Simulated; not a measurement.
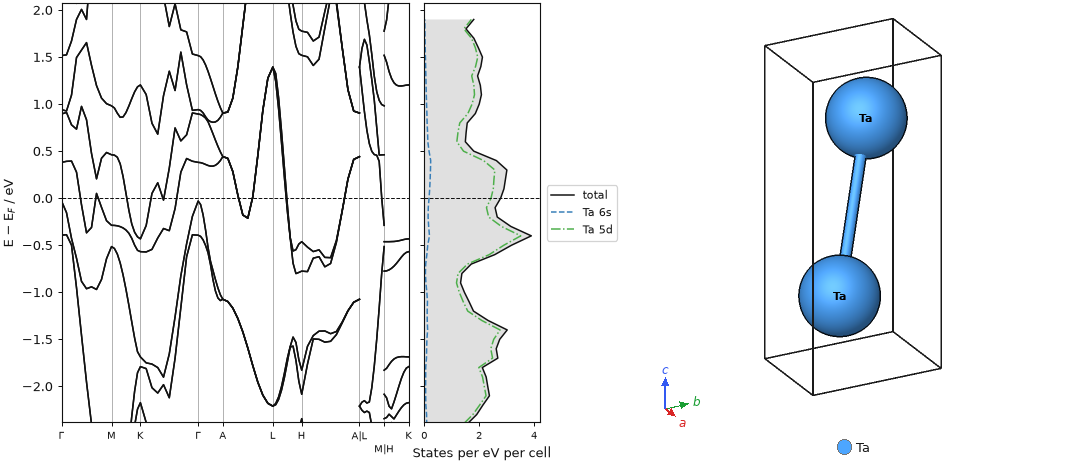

Band structure and density of states of Ta, space group P6_3/mmc, 2 atoms in the cell, hcp type, beside the structure. Method: DFT PBE, spin-orbit coupling, plane waves, PAW, 16×16×8 k mesh, Gaussian smearing of 0.05 eV. Energies are counted from the Fermi level. The partial curves are projected on Löwdin-orthogonalised atomic shells.

A metal: 4 spinor bands cross the Fermi level along this path (the two partners of a degenerate pair count as two). At H the nearest levels lie 0.46 eV below and 1.52 eV above the Fermi level. The density of states at the Fermi level is about 2.8 per eV and cell (mean within 0.25 eV), or 1.4 per atom. By projected weight, the states within 0.3 eV of the Fermi level are Ta 5d almost alone.

Cost: the run behind this (2 atoms in its input, 2 SCF iterations) needed 39 s of wall time on 4 threads (processor not recorded). The program was a development build.
